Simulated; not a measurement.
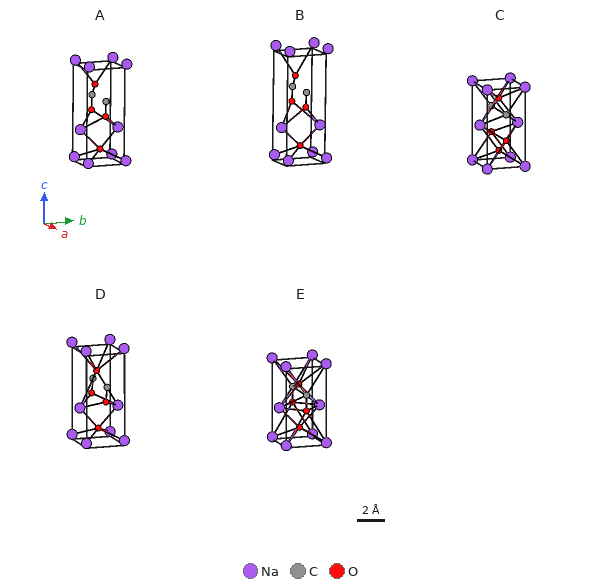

5 geometries from one relaxation of solid Na2CO3 (built on the Y2Cu3Si-25 type type), in shuffled order. The picture is a ball-and-stick view of the cell of the calculation, seen slightly off an axis.

Method: DFT, PBEsol, plane waves, PAW. Settings: plane-wave cutoff 420 eV; k-point mesh 6 × 8 × 4; occupations fermi dirac; smearing width 0.03 eV; no spin polarisation; cell and atoms relaxed; force threshold 0.01 eV/Å; at most 120 steps.

Question: Order the frames from highest to lowest energy.

Answer: C, E, D, A, B. They are steps 0, 5, 9, 23, 50, at +1559 meV per atom, +605 meV per atom, +128 meV per atom, +28.9 meV per atom relative to the last. The largest move relative to the cell is that of an O atom, 1.57 Å along +c. By element the largest moves are O 1.57 Å, Na 1.46 Å, C 0.06 Å. The drawn cell changes as follows: a 3.498 → 3.287 Å (−6.0 %), b 3.070 → 3.102 Å (+1.0 %), c 6.207 → 8.639 Å (+39.2 %), β 90.1° → 84.2°; the volume changes by +31.5 %. Some distances before and after: Na–O 2.571 → 4.439 Å, Na–O 2.610 → 4.314 Å, Na–O 2.542 → 4.219 Å, C–Na 2.573 → 3.816 Å. New near contacts form: C–O (2.00 → 1.18 Å), C–O (2.03 → 1.20 Å). Near contacts open: C–Na (2.55 → 3.59 Å), C–Na (2.56 → 3.67 Å), C–Na (2.57 → 3.82 Å), Na–O (2.54 → 4.22 Å). Bond angles that change, for instance: O–Na–O 92.7° → 156.0°, O–Na–O 178.0° → 127.3°, O–Na–O 93.4° → 131.1°. The space group stays Pm (No. 6). After 45 accepted moves (50 points after the start) the energy has fallen by 1559 meV per atom. The largest force component goes from 2.9 to 0.0072 eV/Å. Pressure: −8.59 GPa at the start and −0.01 GPa at the end. At 5 points the geometry stayed and the basis and grid were re-selected for the new cell (energy shift of 39.3 meV per atom at most each time). Cost: 4.9 min on 2 threads of Arm Neoverse V1 (shared host), peak memory 0.47 GiB.
